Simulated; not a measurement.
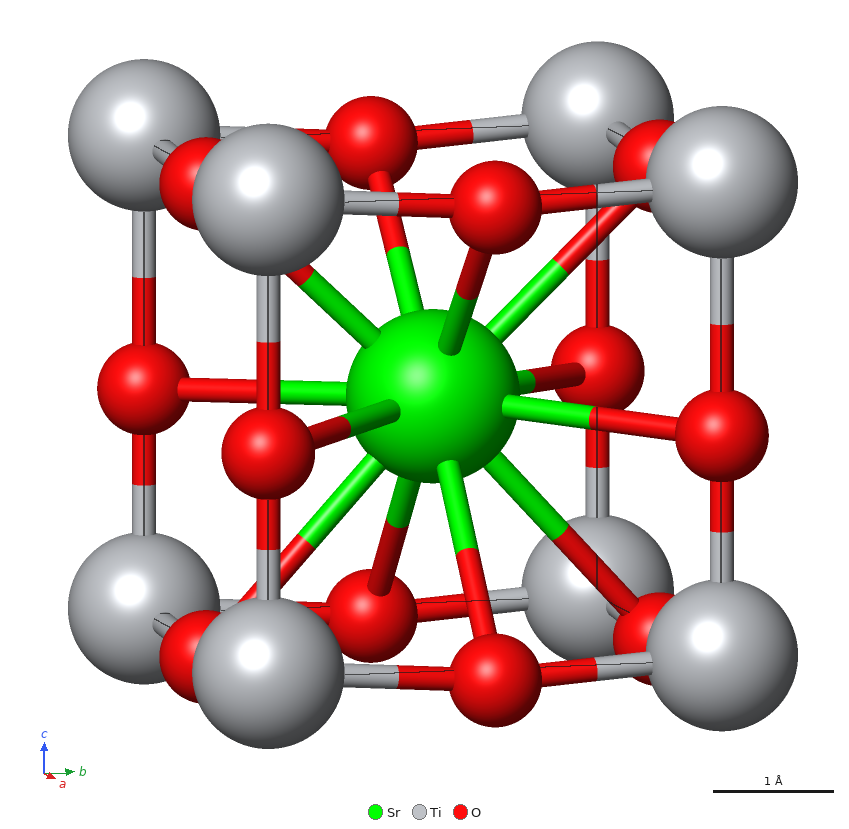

Ball-and-stick representation of a periodic structure, projected slightly off an axis. One conventional unit cell is framed, with atoms on its boundary repeated.

SrTiO₃, space group P4mm (No. 99), a = 3.926 Å, b = 3.926 Å, c = 3.988 Å, α = 90.00°, β = 90.00°, γ = 90.00°. Origin of the cell: a structure type filled with these elements by a generator (whether the compound takes this form wasn't checked). Earlier steps of the study, as a rule a relaxation of our own, may have changed the cell and positions, so they can lie some per cent off the listed ones. A calculation with the program used it as input.

This one geometry was computed with an electronic-structure code (DFT, plane waves, PAW) at four levels of theory: PBEsol, PBE+U (U_eff = 4.00 eV on Ti d), PBE and r2SCAN.

### Which level gives the highest pressure at this volume, and what does that say about its equilibrium volume?

Highest: PBE+U (U_eff = 4.00 eV on Ti d) (1.5 GPa), which points to the largest equilibrium volume. Lowest, with the smallest volume: PBEsol (-5.9 GPa). Levels within 0.5 GPa of each other can't be told apart.

### How does the band gap change with the level of theory?

PBEsol: a gap of 1.83 eV, indirect; PBE: a gap of 1.88 eV, indirect; r2SCAN: a gap of 2.26 eV, indirect; PBE+U (U_eff = 4.00 eV on Ti d): a gap of 2.37 eV, indirect.

### Collect the results in a table.

| level | cutoff (eV) | k-mesh of the run's cell | gap (eV) | pressure (GPa) |
| --- | --- | --- | --- | --- |
| PBEsol | 420 | 8×8×8 | 1.83 | -5.9 |
| PBE+U (U_eff = 4.00 eV on Ti d) | 420 | 8×8×8 | 2.37 | 1.5 |
| PBE | 420 | 8×8×8 | 1.88 | 0.0 |
| r2SCAN | 500 | 8×8×8 | 2.26 | -4.0 |

Gaps are taken on the k-mesh or band path of each run.

Wall times with 5 atoms in the input: PBE single point, 1.9 min; PBEsol single point, 1.9 min; PBE+U single point, 2.1 min; r2SCAN single point, 2.7 min. They ran on one thread of Arm Neoverse V1. Launch command: `dft run input.yaml --threads 1 --pin off --max-ram 2560MiB --backend cpu --events-out ev --progress --plain --runs-dir out`. Each time covers all that its run computed. The hosts were shared, so the times are rough. The program was a development build.
